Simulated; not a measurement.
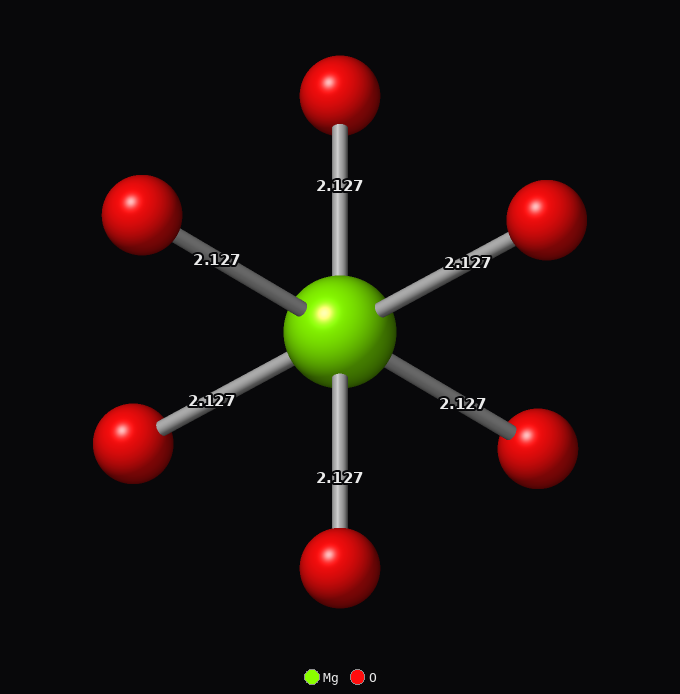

The surroundings of site Mg1 (at 0.500, 0.000, 0.000) in MgO (Fm-3m, No. 225), with bond lengths in Å.

The cell is taken from coordinates from a relaxation with DFT PBE, scalar-relativistic, plane waves, PAW; the starting structure was generated, so it need not be a known form of this composition.

```
Mg O
1.0
     4.25376    0.00000    0.00000
     0.00000    4.25376    0.00000
     0.00000    0.00000    4.25376
Mg O
4 4
Cartesian
  2.1269 0.0000 0.0000
  2.1269 2.1269 2.1269
  0.0000 0.0000 2.1269
  0.0000 2.1269 0.0000
  0.0000 0.0000 0.0000
  0.0000 2.1269 2.1269
  2.1269 0.0000 2.1269
  2.1269 2.1269 0.0000
```

Bond valence s = exp((R0 − d)/b), R0 fitted to published crystal structures with b = 0.37 Å; R0 in Å: Mg2+–O 1.677.

Q: Calculate the bond-valence sum of Mg1 from the bonds drawn.

A: 6 × 0.296 = 1.78 v.u., against a formal valence of 2: underbonded (bonds long for this ion) by 0.22.

Q: And over the whole structure?

A:
| site | x, y, z | formal valence | bond-valence sum | difference |
| --- | --- | --- | --- | --- |
| Mg1 | 0.500, 0.000, 0.000 | +2 | 1.82 | -0.18 |
| O1 | 0.000, 0.000, 0.000 | −2 | 1.82 | -0.18 |

These sums include all anions within 5 Å. The global instability index (root mean square of the differences over all atoms) is 0.18 v.u.: moderate strain, common in real structures. Cells relaxed with PBE tend to have slightly long bonds, which would lower such sums; a cell held at other lengths needn't follow.

The PBE cell relaxation behind this (2 atoms in its input) took 2.4 s on one thread of Arm Neoverse V2, with a peak memory of 0.27 GiB. The command was `dft run input.yaml --threads 1 --pin off --max-ram 2048MiB --backend cpu --events-out ev --progress --plain --runs-dir out`. The host was shared with other jobs. The program was a development build.
